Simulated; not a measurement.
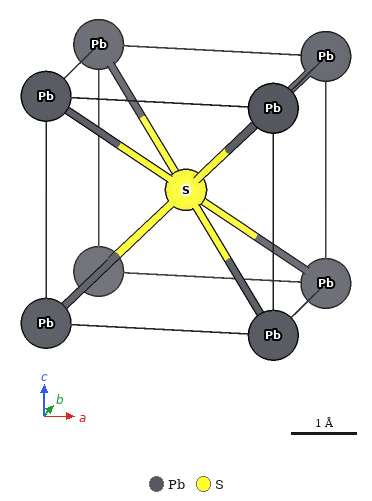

Lattice vibrations of crystalline PbS (a generated structure) at a fixed volume, space group Pm-3m (No. 221), at the zone centre. The picture is a ball-and-stick view of the cell of the calculation, seen slightly off an axis.

Method: DFT PBEsol, scalar-relativistic, plane waves, PAW. Settings: plane-wave cutoff 420 eV; k-point mesh 12 × 12 × 12; occupations fermi dirac; smearing width 0.15 eV; no spin polarisation.

The frequencies depend somewhat on the k-mesh and the smearing.

Give the spectrum at this point.

The calculation's cell holds 2 atoms, so there are 3 optical modes, in 1 level. The optical modes span T₁u. One level is unstable (imaginary frequency).

```tsv
level	symmetry	frequency (cm⁻¹)	activity
1	T₁u	84i	infrared-active
```

In this calculation the crystal has no gap, so free carriers would screen its infrared response.

The modes drawn as arrows (one member of each degenerate set):

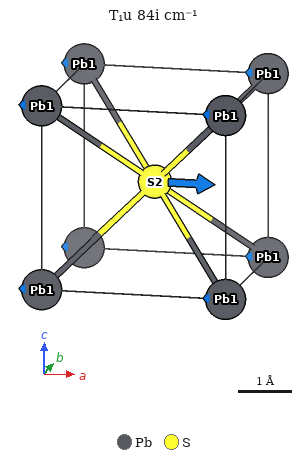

Time and hardware: the PBEsol phonon run behind this took 28 s of wall time on one thread of Arm Neoverse V2, with a peak memory of 0.63 GiB. The command was `dft run input.yaml --threads 1 --pin off --max-ram 1228MiB --backend cpu --events-out ev --progress --plain --runs-dir out`. The host was shared with other jobs. The program was a development build.
